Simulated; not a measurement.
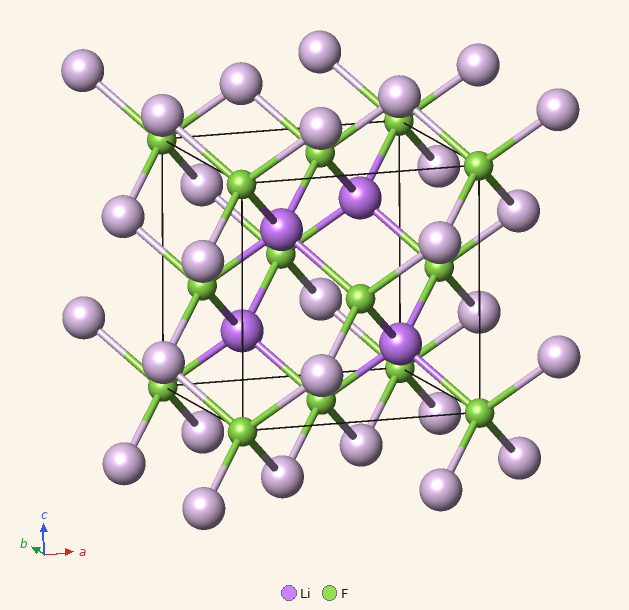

The figure gives a ball-and-stick picture of the atoms, viewed slightly off an axis. The wireframe shows the drawn cell (a repeat of the simulation cell). Every bond is drawn to its end, so some atoms lie outside the box, in fainter colours.

LiF, a = 4.268 Å, b = 4.268 Å, c = 4.268 Å, α = 89.26°, β = 89.26°, γ = 89.26°. Strictly the space group is R3m (No. 160, within 0.01 Å). It is a distorted form of a face-centred cubic structure, space group F-43m (No. 216) within 0.25 Å: zinc blende (sphalerite type). The initial geometry was a structure type filled with these elements by a generator (whether the compound takes this form wasn't checked). The cell was then strained or its atoms displaced on purpose. The program was used for an electronic-structure calculation on it.

This one geometry was computed with an electronic-structure code (DFT, plane waves, PAW) at three levels of theory: PBE, r2SCAN and HSE06. It was relaxed with r2SCAN and then strained.

> Which level gives the highest pressure at this volume, and what does that say about its equilibrium volume?

Highest: PBE (4.0 GPa), which points to the largest equilibrium volume. Lowest, with the smallest volume: r2SCAN (0.9 GPa). Levels within 0.5 GPa of each other can't be told apart.

> How does the band gap change with the level of theory?

PBE: a gap of 7.98 eV, direct; r2SCAN: a gap of 8.72 eV, direct; HSE06: a gap of 10.17 eV, direct.

> Collect the results in a table.

| level | cutoff (eV) | k-mesh of the run's cell | gap (eV) | pressure (GPa) |
| --- | --- | --- | --- | --- |
| PBE | 420 | 10×10×10 | 7.98 | 4.0 |
| r2SCAN | 500 | 10×10×10 | 8.72 | 0.9 |
| HSE06 | 420 | 8×8×8 | 10.17 | 1.8 |

Gaps are taken on the k-mesh, the band path or extra points of each run.

Wall time of the runs with 2 atoms in the input: PBE single point, 2.1 s; r2SCAN single point, 3.8 s; HSE06 single point, 52 s. They ran on 4 threads (processor not recorded). Launch command: `dft run input.yaml --threads 4 --pin off --max-ram 3686MiB --backend cpu --events-out ev --progress --plain --runs-dir out`. The times give a sense of scale, and aren't a controlled comparison. The program was a development build.
